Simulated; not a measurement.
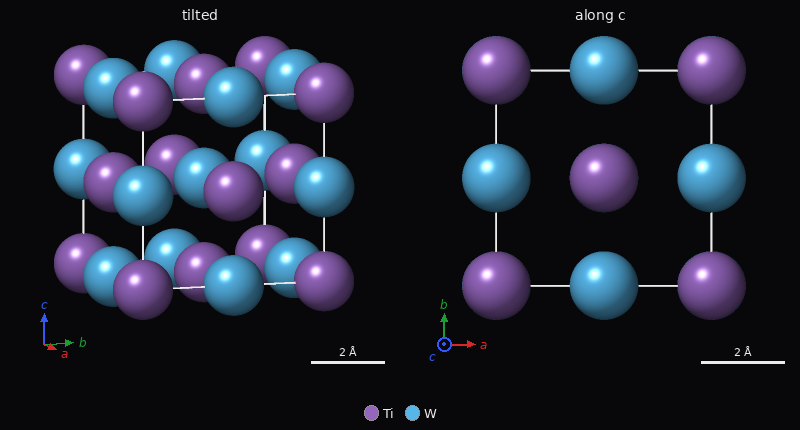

A spheres-only rendering, viewed slightly off an axis and along the c axis. The lines enclose the conventional unit cell; boundary atoms appear with their images. Cell: a = 5.24 Å, b = 5.24 Å, c = 5.24 Å, α = 90.00°, β = 90.00°, γ = 90.00°.

It goes back to a random cell made by a generator, so it need not be a real form of the compound. Earlier steps of the study may have refined or changed the cell and positions. The program was used for an electronic-structure calculation on it.

**State composition, symmetry and coordination.**

The stoichiometry is TiW. The structure has Fm-3m (No. 225) symmetry and a face-centred cubic lattice. In terms of structure types, this is rock salt (NaCl type). Cell content: 4 Ti, 4 W, that is 4 formula units. About every Ti there are six W in an octahedral arrangement at about 2.6 Å. W is surrounded by six Ti in an octahedral arrangement at about 2.6 Å.

Calculation details: DFT PBE, scalar-relativistic, plane waves, PAW; wavefunction cutoff 420 eV, k-points about 0.12 Å⁻¹ apart, Gaussian smearing of 0.1 eV, no spin polarisation.

**What is the band gap, if any?**

A metal: bands cross the Fermi level.

**What does a Bader analysis give?**

Ti +0.87 e; W -0.87 e.

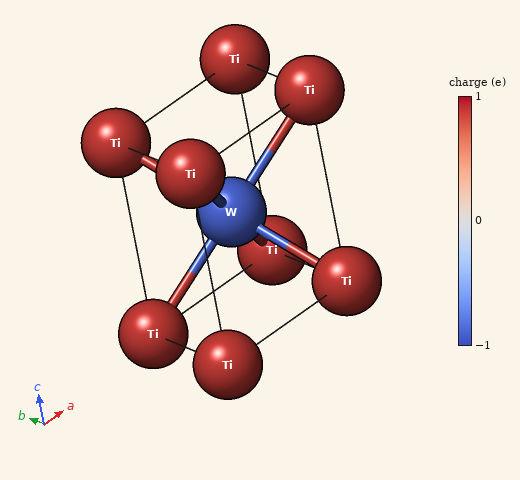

The atoms coloured by those charges. The run's cell of 2 atoms is drawn, so axes and origin can differ from the first picture.

**Can this geometry be taken as optimised?**

Yes. All forces vanish to within 0.01 eV/Å. The pressure is 0.0 GPa, close to zero.

Cost: the PBE single point behind this (2 atoms in its input) took 41 s on one thread of Intel Xeon at 2.7 GHz, with a peak memory of 0.44 GiB. The command was `dft run input.yaml --threads 1 --pin off --max-ram 2560MiB --backend cpu --events-out ev --progress --plain --runs-dir out`. The host was shared, so the time is rough. The program was a development build.
